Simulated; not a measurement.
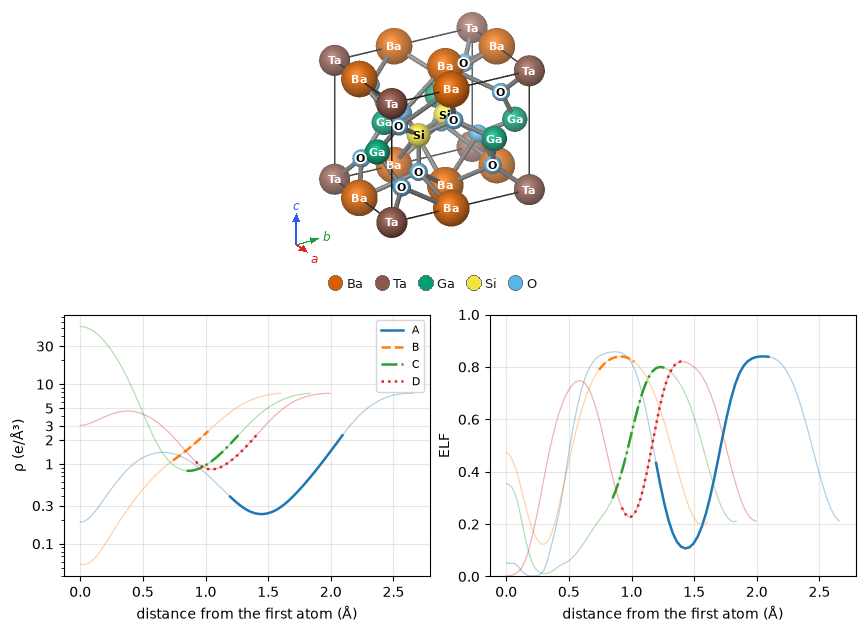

Figure 1: Ba$_{3}$TaGa$_{3}$Si$_{2}$O$_{14}$. Valence electron density and ELF along straight lines between neighbouring atoms. Thin, pale parts lie inside the atomic spheres. The structure is drawn too.

Space group P321; computed pressure about 3 GPa in this cell.

All numbers below come from an electronic-structure code, DFT, PBE, plane-wave PAW, default files, with spin-orbit coupling.

The density is the valence pseudo-density of a PAW calculation; it isn't the true density close to the nuclei.

```
Ba Ta Ga Si O
1.0
     8.51500    0.00000    0.00000
    -4.25750    7.37421    0.00000
     0.00000    0.00000    5.19200
Ba Ta Ga Si O
3 1 3 2 14
Direct
  0.43201 0.00000 0.00000
  0.00000 0.43201 0.00000
  0.56799 0.56799 0.00000
  0.00000 0.00000 0.00000
  0.74563 0.00000 0.50000
  0.00000 0.74563 0.50000
  0.25437 0.25437 0.50000
  0.33333 0.66667 0.47789
  0.66667 0.33333 0.52211
  0.33333 0.66667 0.78668
  0.66667 0.33333 0.21332
  0.47357 0.29797 0.65164
  0.70203 0.17560 0.65164
  0.82440 0.52643 0.65164
  0.29797 0.47357 0.34836
  0.17560 0.70203 0.34836
  0.52643 0.82440 0.34836
  0.21863 0.10375 0.22605
  0.89625 0.11488 0.22605
  0.88512 0.78137 0.22605
  0.10375 0.21863 0.77395
  0.11488 0.89625 0.77395
  0.78137 0.88512 0.77395
```

Which curve belongs to which contact (Ba–O, Ga–O, Si–O and Ta–O)? The first atom named is at distance zero.

Answer. Curve A: Ba–O (2.66 Å): ρ at the midpoint is about 0.27 e/Å³, with its minimum of 0.24 e/Å³ about 1.5 Å from Ba; the ELF is about 0.15 at the midpoint (a closed-shell, largely ionic contact). Curve B: Si–O (1.60 Å): the density is about 1.3 e/Å³ at the midpoint; the ELF peaks at about 0.85 between the atoms: a short, strongly polar bond. Curve C: Ga–O (1.84 Å): the density is about 0.84 e/Å³ at the midpoint; the ELF peaks at about 0.80 in the valence shell of O, 0.6 Å from its nucleus, and is about 0.40 at the midpoint. Curve D: Ta–O (1.99 Å): the density is about 0.89 e/Å³ at the midpoint; the ELF peaks at about 0.80 in the valence shell of O, 0.6 Å from its nucleus, and drops to about 0.25 between the two atoms: no shared electron pair shows on this line.

Cost: the run behind this (23 atoms in its input) took 13 min on 2 threads of Arm Neoverse V2, with a peak memory of 3.8 GiB. Command: `dft run input.yaml --threads 2 --pin off --max-ram 5120MiB --backend cpu --events-out ev --progress --plain --runs-dir out`. The host was shared with other jobs. The program was a development build.
